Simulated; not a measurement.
**Geometry relaxation of Cd**

System: Cd (1 atom in the cell).
Method: DFT, PBE, PAW with the program's default frozen-core files, scalar-relativistic, no spin polarisation.

The structure was built on a prototype by a generator; it need not be a known phase. It belongs to a series of runs on one base structure; here: cell relaxed at zero pressure. Figures and captions count atoms from 1; the log counts them from 0 in places.

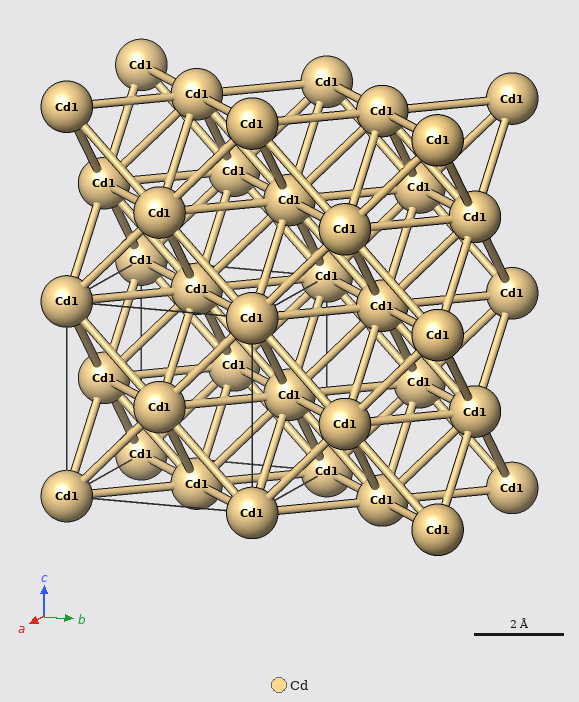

Figure 1. The starting structure (ball-and-stick view of the cell 4 times as large as that of the calculation, set on its symmetry axes, repeated 1 × 2 × 2, seen slightly off an axis; atoms are numbered from 1 in the order of the input). An atom can appear more than once, as a periodic image. Near neighbours in the periodic cell (some may lie outside the picture): Cd has 12 Cd at 3.20 Å.

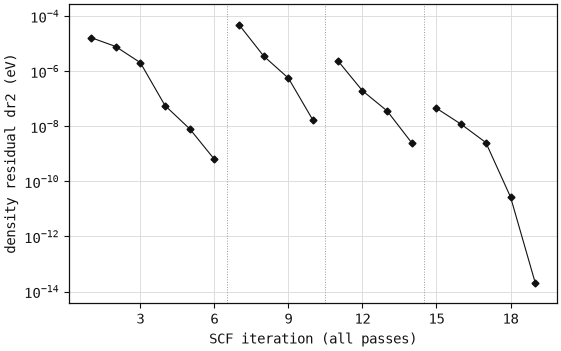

Figure 2. Convergence of the self-consistent field: density residual dr2 against the SCF iteration. The dotted lines part the SCF passes of the relaxation: geometry steps, rejected trials and re-solves on a re-selected basis. The passes take 6, 4, 4 and 5 iterations.

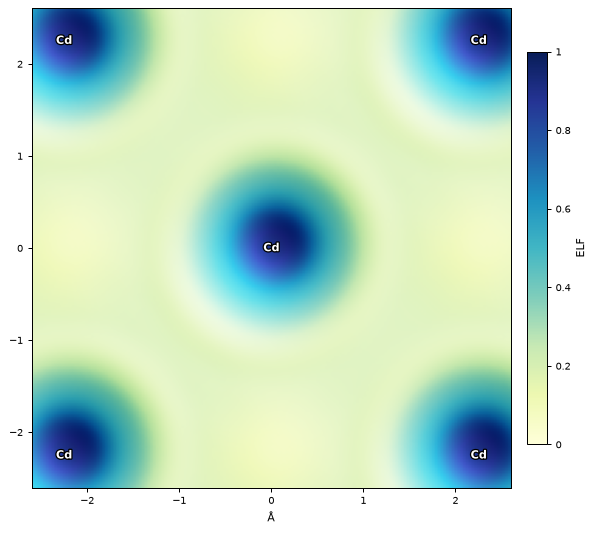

Figure 3. Electron localisation function on the (100) plane of the conventional cell. Cd–Cd (3.18 Å): the ELF is about 0.20 at the midpoint; no shared electron pair. The strong features right at Cd lie inside the PAW spheres (semicore, d or f shells) and say nothing about bonding. In a PAW calculation such maps are meaningful between the atoms, not at the nuclei.

These pictures come from the run below.

### Input
```yaml
crystal:
  lattice:
    - [0.0, 2.2606409543, 2.2606409543]
    - [2.2606409543, 0.0, 2.2606409543]
    - [2.2606409543, 2.2606409543, 0.0]
  atoms:
    - { symbol: Cd, position: [0.0, 0.0, 0.0] }
kpoints:
  mp_grid: { grid: [15, 15, 15] }
scf:
  occupations: { method: fermi_dirac, width: 0.1 }
hamiltonian:
  xc: pbe
  pseudopotentials: { kind: paw }
output:
  forces: true
  stress: true
  write_density: true
  write_potential: true
  elf: true
  volumetric_format: npy
relax:
  f_tol: 0.005
  max_steps: 40
  cell: {}
```

Command:
```bash
dft run input.yaml --threads 1 --pin off --max-ram 3584MiB --backend cpu --events-out ev --progress --plain --runs-dir out
```

### Log
```
Engine: dft, x86_64-unknown-linux-gnu
Pseudopotentials: kind: paw
Pseudopotential: Cd, paw, valence charge 20, recommended cutoff 420 eV (normal), Cd.paw
Functional definition: PBE
  parameter kappa = 0.804
  parameter beta = 0.06672455060314922
  exchange = pbe_x(kappa = kappa, mu = beta*pi^2/3)
  correlation = pbe_c(beta = beta)
Crystal: 1 atoms, lattice volume = 23.106 Å³
Basis set: ecut = 420 eV, 459 PW (Γ), exchange–correlation on 48×48×48 points (8 copies of the dense FFT grid, shifted against one another)
Bands: 14, of which v1, the nominal top of the filled ones, is band 10 counted from 1 (9 counted from 0)
Symmetry: 48 space group operations
Space group: Fm-3m (ITA 225), of the structure as read, at distance tolerance 2.8e-5 Å
k-points: 120 of 3375
Non-local potential: Cd, projectors of the file, l = 0: 3, l = 1: 2, l = 2: 2, l = 3: 1
PAW form: soft (Blöchl's): semilocal exchange-correlation on the pseudo side does not see the compensation charge
PAW one-centre angular grid: Cd, 590 points (default); XC on 64 Gauss nodes
Initial density: superposition of atomic densities (neutral atoms: chi_scale 0, normalization atom), corrected by the library's trained network
Initial wavefunctions: pseudopotential atomic-orbital guess
Functional: x = pbe(κ = 0.804, μ = 0.2195149727645171), c = pbe(β = 0.06672455060314922)
SCF iter   1: F=—  HF=-8254.450275 eV  |F-HF|=—  |Δ(HF+E_count)|=         —  Δρ=4.10e-4  dr2=1.67e-5  ethr=1.77e-3  ⟨swp⟩=5.2  Hψ=8531  notcnv=0
preconditioner: auto → none  [metal: Δε(μ)=0.112 eV  Ē_g=15.954 eV  σ=0.100 eV  W_gap=0.27  n_scr=8 (ndim 8)  ℏωp=26.8 eV  f_vac=0.000  D(μ)=0.38/eV (n_scr^D=0)  sad-step TF]
SCF iter   2: F=—  HF=-8254.450429 eV  |F-HF|=—  |Δ(HF+E_count)|=   1.54e-4  Δρ=2.68e-4  dr2=7.92e-6  ethr=8.34e-8  ⟨swp⟩=2.3  Hψ=3897  notcnv=0
SCF iter   3: F=—  HF=-8254.450447 eV  |F-HF|=—  |Δ(HF+E_count)|=   1.83e-5  Δρ=1.05e-4  dr2=2.05e-6  ethr=3.96e-8  ⟨swp⟩=2.0  Hψ=2414  notcnv=0
iter 4 did not close the SCF: its close was put off for the readings that it lacked (scf_convergence_deferred on its scf_iter line)
SCF iter   4: F=-8254.450446 eV  HF=-8254.450446 eV  |F-HF|=4.24e-8  |Δ(HF+E_count)|=   7.37e-7  Δρ=1.97e-5  dr2=5.67e-8  ethr=1.03e-8  ⟨swp⟩=2.0  Hψ=2281  notcnv=0
iter 5 did not close the SCF: its close was put off for the readings that it lacked (scf_convergence_deferred on its scf_iter line)
SCF iter   5: F=-8254.450446 eV  HF=-8254.450446 eV  |F-HF|=7.76e-9  |Δ(HF+E_count)|=   1.88e-8  Δρ=6.46e-6  dr2=8.12e-9  ethr=2.83e-10  ⟨swp⟩=2.0  Hψ=2404  notcnv=0
SCF iter   6: F=-8254.450446 eV  HF=-8254.450446 eV  |F-HF|=5.89e-10  |Δ(HF+E_count)|=   2.57e-9  Δρ=1.68e-6  dr2=6.35e-10  ethr=4.06e-11  ⟨swp⟩=4.2  Hψ=7719  notcnv=0
SCF 1 converged in 6 iterations: F = -8254.450446 eV  dr2 = 6.35e-10
  greatest PAW one-centre occupation: 1.000 electrons in one spin orbital (limit 2), on the Cd atom at site 0 (counted from 0), in its partial waves of l = 0
relax step   1: F+E_penalty+E_count = -8254.45044614 eV  Δ(F+E_penalty+E_count) = +0.000e0 eV  max|allowed force component| = 0.000e0 eV/Å  Δτ_max = 0.0000 Å  P = -0.463 GPa  Ω = 23.106 Å³  (6 SCF iters, dr2 threshold 1.00e-7 eV, accepted)
Crystal: 1 atoms, lattice volume = 22.884 Å³
Initial density: handed on by an earlier stage of this run
Initial wavefunctions: those handed on with the density
iter 1 solved again at ethr=1.28e-7 eV; its pass at ethr=3.10e-3 eV (dr2=2.56e-5 eV) is discarded
SCF iter   1: F=—  HF=-8254.450923 eV  |F-HF|=—  |Δ(HF+E_count)|=         —  Δρ=4.34e-4  dr2=4.89e-5  ethr=1.28e-7  ⟨swp⟩=2.3  Hψ=10998  notcnv=0
eigensolver tolerance schedule calibrated: the retry pair's looser diagonalisation under-reported the residual by θ = 0.48 (0.11/decade); ethr = c·dr2/N_el runs at the constant in force after the calibration composes with the one it found (an armed cap, an earlier calibration), c = 8.5e-2
preconditioner: auto → none  [metal: Δε(μ)=0.109 eV  Ē_g=16.014 eV  σ=0.100 eV  W_gap=0.27  n_scr=8 (ndim 8)  ℏωp=26.9 eV  f_vac=0.000  D(μ)=0.38/eV (n_scr^D=0)]
SCF iter   2: F=—  HF=-8254.450909 eV  |F-HF|=—  |Δ(HF+E_count)|=   1.41e-5  Δρ=1.84e-4  dr2=3.55e-6  ethr=1.28e-7  ⟨swp⟩=2.4  Hψ=2751  notcnv=0
SCF iter   3: F=—  HF=-8254.450908 eV  |F-HF|=—  |Δ(HF+E_count)|=   1.16e-6  Δρ=5.67e-5  dr2=5.61e-7  ethr=1.51e-8  ⟨swp⟩=2.3  Hψ=2906  notcnv=0
SCF iter   4: F=-8254.450908 eV  HF=-8254.450908 eV  |F-HF|=3.85e-9  |Δ(HF+E_count)|=   2.71e-8  Δρ=1.10e-5  dr2=1.64e-8  ethr=4.24e-10  ⟨swp⟩=7.0  Hψ=8064  notcnv=0
SCF 2 converged in 4 iterations: F = -8254.450908 eV  dr2 = 1.64e-8
relax step   2: F+E_penalty+E_count = -8254.45090785 eV  Δ(F+E_penalty+E_count) = -4.617e-4 eV  max|allowed force component| = 0.000e0 eV/Å  Δτ_max = 0.0000 Å  P = -0.081 GPa  Ω = 22.884 Å³  energy of the carried Pulay correction = +8.141e-5 eV  (4 SCF iters, dr2 threshold 1.00e-7 eV, accepted)
Crystal: 1 atoms, lattice volume = 22.837 Å³
iter 1 solved again at ethr=6.93e-9 eV; its pass at ethr=3.10e-3 eV (dr2=1.39e-6 eV) is discarded
SCF iter   1: F=—  HF=-8254.450937 eV  |F-HF|=—  |Δ(HF+E_count)|=         —  Δρ=9.56e-5  dr2=2.43e-6  ethr=6.93e-9  ⟨swp⟩=2.2  Hψ=10892  notcnv=0
preconditioner: auto → none  [metal: Δε(μ)=0.109 eV  Ē_g=16.034 eV  σ=0.100 eV  W_gap=0.26  n_scr=8 (ndim 8)  ℏωp=26.9 eV  f_vac=0.000  D(μ)=0.38/eV (n_scr^D=0)]
SCF iter   2: F=—  HF=-8254.450936 eV  |F-HF|=—  |Δ(HF+E_count)|=   6.47e-7  Δρ=4.34e-5  dr2=1.96e-7  ethr=6.93e-9  ⟨swp⟩=2.1  Hψ=2485  notcnv=0
SCF iter   3: F=—  HF=-8254.450936 eV  |F-HF|=—  |Δ(HF+E_count)|=   5.08e-8  Δρ=1.46e-5  dr2=3.63e-8  ethr=8.19e-11  ⟨swp⟩=7.0  Hψ=8250  notcnv=0
SCF iter   4: F=-8254.450936 eV  HF=-8254.450936 eV  |F-HF|=3.62e-10  |Δ(HF+E_count)|=   1.87e-9  Δρ=4.11e-6  dr2=2.50e-9  ethr=8.19e-11  ⟨swp⟩=5.8  Hψ=6975  notcnv=0
SCF 3 converged in 4 iterations: F = -8254.450936 eV  dr2 = 2.50e-9
relax step   3: F+E_penalty+E_count = -8254.45093641 eV  Δ(F+E_penalty+E_count) = -2.856e-5 eV  max|allowed force component| = 0.000e0 eV/Å  Δτ_max = 0.0000 Å  P = +0.003 GPa  Ω = 22.837 Å³  energy of the carried Pulay correction = +9.858e-5 eV  (4 SCF iters, dr2 threshold 1.64e-8 eV, accepted)
Initial wavefunctions: pseudopotential atomic-orbital guess (no wavefunctions were taken with the density)
iter 1 solved again at ethr=5.66e-10 eV; its pass at ethr=3.10e-3 eV (dr2=1.13e-7 eV) is discarded
SCF iter   1: F=—  HF=-8254.450833 eV  |F-HF|=—  |Δ(HF+E_count)|=         —  Δρ=3.23e-5  dr2=4.53e-8  ethr=5.66e-10  ⟨swp⟩=3.9  Hψ=13599  notcnv=0
preconditioner: auto → none  [metal: Δε(μ)=0.109 eV  Ē_g=16.036 eV  σ=0.100 eV  W_gap=0.26  n_scr=8 (ndim 8)  ℏωp=26.9 eV  f_vac=0.000  D(μ)=0.38/eV (n_scr^D=0)]
SCF iter   2: F=—  HF=-8254.450833 eV  |F-HF|=—  |Δ(HF+E_count)|=   2.18e-9  Δρ=1.36e-5  dr2=1.19e-8  ethr=2.27e-10  ⟨swp⟩=2.0  Hψ=2640  notcnv=0
SCF iter   3: F=—  HF=-8254.450833 eV  |F-HF|=—  |Δ(HF+E_count)|=   5.18e-9  Δρ=5.22e-6  dr2=2.58e-9  ethr=5.94e-11  ⟨swp⟩=2.0  Hψ=2387  notcnv=0
SCF iter   4: F=—  HF=-8254.450833 eV  |F-HF|=—  |Δ(HF+E_count)|=  3.47e-10  Δρ=7.84e-7  dr2=2.72e-11  ethr=1.29e-11  ⟨swp⟩=2.0  Hψ=2646  notcnv=0
SCF iter   5: F=-8254.450833 eV  HF=-8254.450833 eV  |F-HF|=5.46e-12  |Δ(HF+E_count)|=  8.37e-11  Δρ=1.91e-8  dr2=2.10e-14  ethr=1.00e-12  ⟨swp⟩=4.7  Hψ=5411  notcnv=0
SCF 4 converged in 5 iterations: F = -8254.450833 eV  dr2 = 2.10e-14
relax step   4: F+E_penalty+E_count = -8254.45083315 eV  Δ(F+E_penalty+E_count) = +1.033e-4 eV  max|allowed force component| = 0.000e0 eV/Å  Δτ_max = 0.0000 Å  P = +0.004 GPa  Ω = 22.837 Å³  stress off target by 4.01e-3 GPa  SCF on the basis re-selected at this cell (its energy is not comparable with the rows above)  (5 SCF iters)
basis re-selected at this cell: Δ(F+E_penalty+E_count) = +1.033e-4 eV, ΔP = +0.001 GPa vs the last step (what re-selecting the basis moved, of the pressure what is left beyond the Pulay correction that the steps carried, after the strain that the cell walked since its last selection, with what the two solves' SCF thresholds leave and, on support functions, any second-order correction that the steps lacked; it is no measure of the basis error at this ecutwfc). This SCF's stress stands 4.01e-3 GPa from its target on what of the cell is left free (relax.cell.stress_tol is 5.00e-2 GPa) and its largest allowed force component is 0.00e0 eV/Å (relax.f_tol is 5.00e-3 eV/Å): within both
SCF converged after 5 iterations
Free energy (F): -8254.450833 eV
Harris-Foulkes:  -8254.450833 eV  (|F-HF|=5.46e-12)
Internal energy: -8254.438479 eV  (E = F + TS)
E sigma→0 (E₀):  -8254.444656 eV
Entropy (-TS):   -0.012354 eV (-12.354 meV/atom)
Fermi energy:    13.558644 eV
--- Per-component energies (eV) ---
  E_band       = -411.951799
  E_kinetic    = 504.640710
  E_local      = -3012.236028  (includes V_loc(G=0)·N_el)
  E_nonlocal   = 32.135393
  E_hartree    = 1412.032884
  E_xc         = -176.963430
  E_vxc        = -221.938823  (∫ρ·V_xc dr)
  E_paw        = -4082.216490  (= ΣΔE_a)
  E_vpaw       = -538.618835  (= ΣTr[D̂ρ^β])
  E_aug_tail   = 0.000014  (compensation charges beyond the density's cutoff)
  E_ewald      = -2931.831533
  E_smearing   = -0.012354  (= −TS)
  E_closure    = 0.000000  (closes the sum)
  Σ components = -8254.450833   (vs F -8254.450833, Δ=0.00e0)
--- Forces (eV/Å), atoms counted from 1 ---
  atom   1  Cd    -0.00000000     0.00000000     0.00000000
  max |Σ_I F_I| component: 4.52e-32 eV/Å
--- Stress (GPa, compression-positive) ---
        0.004006       0.000000       0.000000
        0.000000       0.004006       0.000000
        0.000000       0.000000       0.004006
  P = ⅓ Tr σ = 0.0040 GPa (0.040 kbar)
--- Band table (eV; the first three rows and the last of 120) ---
  k-point 0: bands = ["-89.2881", "-50.3245", "-50.3245", "-50.3245", "4.5917", "4.5917", "4.5917", "5.0025", "5.0025", "5.1520", "26.6911", "27.8670", "27.8670", "27.8670"]
  k-point 1: bands = ["-89.2880", "-50.3257", "-50.3247", "-50.3247", "4.5809", "4.6087", "4.6087", "4.9985", "4.9985", "5.2643", "26.1137", "27.0740", "27.7212", "27.7212"]
  k-point 2: bands = ["-89.2877", "-50.3292", "-50.3253", "-50.3253", "4.5360", "4.6493", "4.6493", "4.9955", "4.9955", "5.6171", "23.8712", "26.9820", "27.3692", "27.3692"]
  k-point 119: bands = ["-89.2854", "-50.3443", "-50.3431", "-50.3356", "4.3870", "4.5456", "4.6765", "5.0651", "5.4176", "14.9288", "15.3855", "16.0844", "17.8188", "29.4943"]
--- Relaxed structure (3 steps of the walk, 3 accepted, 1 SCFs on fresh bases) ---
  F+E_penalty+E_count = -8254.45083315 eV   max|allowed force component| = 0.000e0 eV/Å   (the final SCF, on the basis selected at the relaxed cell)
  cell:  # Å, volume = 22.8374 Å³
    - [-2.5476860164477955e-34, 2.25184795563394, 2.25184795563394]
    - [2.25184795563394, -1.2721511854786003e-33, 2.25184795563394]
    - [2.25184795563394, 2.25184795563394, -1.883595829426071e-33]
  atoms:
    - { symbol: Cd, position: [0.0, 0.0, 0.0] }
```

### File rho_z.tsv
```
# z_ang	rho[e/angstrom^3]
# format = dft-planar-average/11
# lattice	-0.000000000	2.251847956	2.251847956
# lattice	2.251847956	-0.000000000	2.251847956
# lattice	2.251847956	2.251847956	-0.000000000
# sites	1
# site	48	0.000000000	0.000000000	0.000000000
0.000000	2.376814e0
0.132691	2.268113e0
0.265383	1.972632e0
0.398074	1.568096e0
0.530766	1.146411e0
0.663457	7.812371e-1
0.796148	5.100170e-1
0.928840	3.339116e-1
1.061531	2.311287e-1
1.194223	1.745415e-1
1.326914	1.439540e-1
1.459606	1.286334e-1
1.592297	1.239659e-1
1.724988	1.286334e-1
1.857680	1.439540e-1
1.990371	1.745415e-1
2.123063	2.311287e-1
2.255754	3.339116e-1
2.388445	5.100170e-1
2.521137	7.812371e-1
2.653828	1.146411e0
2.786520	1.568096e0
2.919211	1.972632e0
3.051903	2.268113e0
```

### File v_z.tsv
```
# z_ang	v_es[eV]	v_tot[eV]
# format = dft-planar-average/11
# xc	pbe
# density_cutoff_ev	1680
# datasets	Cd=:simpson_from_first_knot:soft
# lattice	-0.000000000	2.251847956	2.251847956
# lattice	2.251847956	-0.000000000	2.251847956
# lattice	2.251847956	2.251847956	-0.000000000
# sites	1
# site	48	0.000000000	0.000000000	0.000000000
0.000000	4.235562e0	-9.175216e0
0.132691	4.409928e0	-8.889926e0
0.265383	4.909510e0	-8.071287e0
0.398074	5.679315e0	-6.810784e0
0.530766	6.662982e0	-5.213781e0
0.663457	7.823850e0	-3.363925e0
0.796148	9.134780e0	-1.326321e0
0.928840	1.054496e1	8.024200e-1
1.061531	1.194084e1	2.843118e0
1.194223	1.314417e1	4.555947e0
1.326914	1.398177e1	5.739272e0
1.459606	1.442018e1	6.367155e0
1.592297	1.455222e1	6.557704e0
1.724988	1.442018e1	6.367155e0
1.857680	1.398177e1	5.739272e0
1.990371	1.314417e1	4.555947e0
2.123063	1.194084e1	2.843118e0
2.255754	1.054496e1	8.024200e-1
2.388445	9.134780e0	-1.326321e0
2.521137	7.823850e0	-3.363925e0
2.653828	6.662982e0	-5.213781e0
2.786520	5.679315e0	-6.810784e0
2.919211	4.909510e0	-8.071287e0
3.051903	4.409928e0	-8.889926e0
```

### Trajectory as extended XYZ (Å, eV, eV/Å), 4 frames, from step=1 to step=4
```
1
Lattice="0.0000 2.2606 2.2606 2.2606 0.0000 2.2606 2.2606 2.2606 0.0000" Properties=species:S:1:pos:R:3:forces:R:3 step=1 energy=-8254.45045 pressure_GPa=-0.46
Cd    0.0000    0.0000    0.0000    0.0000   0.0000   0.0000
1
Lattice="0.0000 2.2534 2.2534 2.2534 0.0000 2.2534 2.2534 2.2534 0.0000" Properties=species:S:1:pos:R:3:forces:R:3 step=2 energy=-8254.45091 pressure_GPa=-0.08
Cd    0.0000    0.0000    0.0000    0.0000   0.0000   0.0000
1
Lattice="0.0000 2.2518 2.2518 2.2518 0.0000 2.2518 2.2518 2.2518 0.0000" Properties=species:S:1:pos:R:3:forces:R:3 step=3 energy=-8254.45094 pressure_GPa=0.00
Cd    0.0000    0.0000    0.0000    0.0000   0.0000   0.0000
1
Lattice="0.0000 2.2518 2.2518 2.2518 0.0000 2.2518 2.2518 2.2518 0.0000" Properties=species:S:1:pos:R:3:forces:R:3 step=4 energy=-8254.45083 pressure_GPa=0.00
Cd    0.0000    0.0000    0.0000    0.0000   0.0000   0.0000
```

### Summary

| quantity | value |
| --- | --- |
| outcome | converged |
| space group (tolerance 0.01 Å) | Fm-3m (225) |
| electrons treated | 20 |
| free energy | −8254.4508 eV |
| Fermi energy | 13.559 eV |
| pressure | 0.00 GPa |
| final volume | 22.84 Å³ |
| largest force (length of the vector) at the end | under 0.001 eV/Å |
| final cell | a = 3.185 Å, b = 3.185 Å, c = 3.185 Å, α = 60.00°, β = 60.00°, γ = 60.00° |
| hardware | 1 thread of Intel Xeon (Sapphire Rapids), 192 GiB of memory available, shared host |
| wall time | 9.2 s |
| peak memory | 0.37 GiB |
